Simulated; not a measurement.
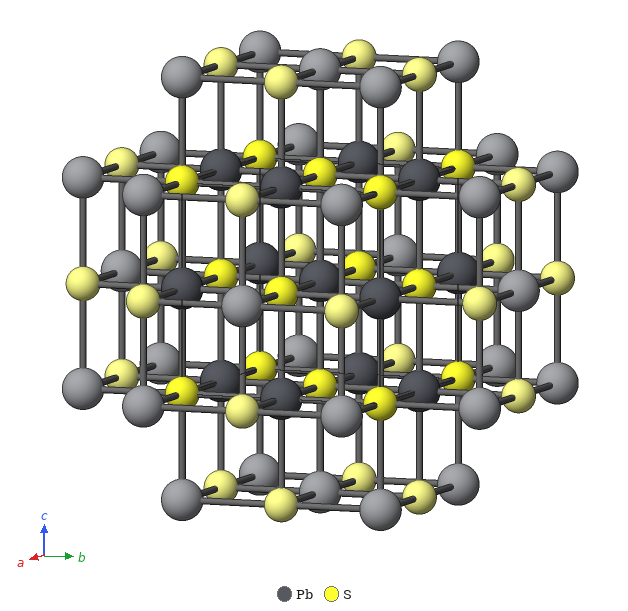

Drawn in the ball-and-stick manner and seen slightly off an axis. The drawn cell (a repeat of the simulation cell) is drawn as a box. Atoms of adjacent cells appear where they bond to atoms in the box, in fainter colours.

PbS, a = 6.01 Å, b = 6.01 Å, c = 6.01 Å, α = 90.00°, β = 90.00°, γ = 90.00°.

Results below were computed with DFT PBE, scalar-relativistic, plane waves, PAW; the settings were wavefunction cutoff 420 eV, k-points about 0.18 Å⁻¹ apart, Gaussian smearing of 0.02 eV, no spin polarisation.

Classify it as metallic or gapped, with the value.

A semiconductor at this level, with a gap of 0.49 eV, direct.

Provenance: a measured structure from the Crystallography Open Database. Earlier steps of the study may have refined or changed the cell and positions. A calculation with the program used it as input.

Time and hardware: the run behind this (4 atoms in its input, 2 SCF iterations) took 8.8 s (wall time) on one thread of Intel Xeon 6975P-C (Granite Rapids), with a peak memory of 0.42 GiB. The host was shared, and the program was a development build.
